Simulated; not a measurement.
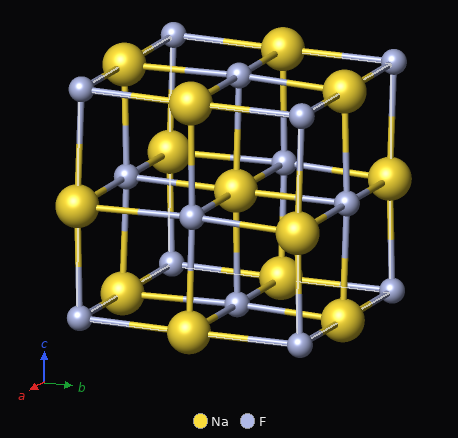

The crystal in a ball-and-stick representation, seen slightly off an axis. The lines enclose the drawn cell (a repeat of the simulation cell); boundary atoms appear with their images. Cell: a = 4.62 Å, b = 4.65 Å, c = 4.55 Å, α = 90.81°, β = 91.16°, γ = 89.06°.

The geometry is that of a generated cell, made by putting these elements into a known structure type (the compound may or may not exist in this form), with the atoms shaken, without relaxation. It went into a calculation with the program.

### Describe the crystal.

The material is NaF. No point symmetry survives, so the space group is P1. It is a distorted form of a face-centred cubic structure, space group Fm-3m (No. 225) within 0.25 Å: rock salt (NaCl type). With Z = 4, the cell contains 4 Na, 4 F. The coordination shell of Na holds six F in a distorted octahedral arrangement at about 2.2 to 2.4 Å. Each F is bonded to six Na in a distorted octahedral arrangement at about 2.2 to 2.4 Å. The bonds build a three-dimensional framework.

Method used: unnamed code, DFT, PAW plane waves, r2SCAN. It ran with plane-wave cutoff 500 eV, k-points about 0.34 Å⁻¹ apart, Fermi-Dirac smearing of 0.1 eV, no spin polarisation.

### How large a gap does the method give, if there is one?

An insulator at this level, with a gap of 7.41 eV on the k-mesh.

### Predict the Bader charges.

Na +0.89 e; F -0.89 e.

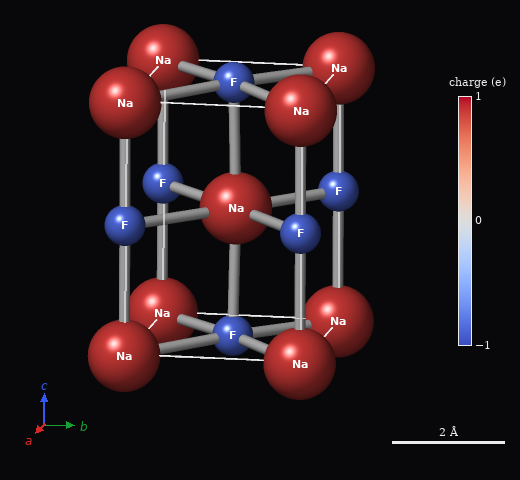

The atoms coloured by those charges. The run's cell of 4 atoms is drawn, so axes and origin can differ from the first picture.

### Do the forces and the stress vanish for this geometry?

No. The largest force is 0.37 eV/Å, on Na. The pressure is 0.0 GPa, close to zero. The stress isn't hydrostatic: its largest component is 1.1 GPa in size.

The run behind this (4 atoms in its input) took 39 s of wall time on one thread (processor not recorded). The program was a development build.
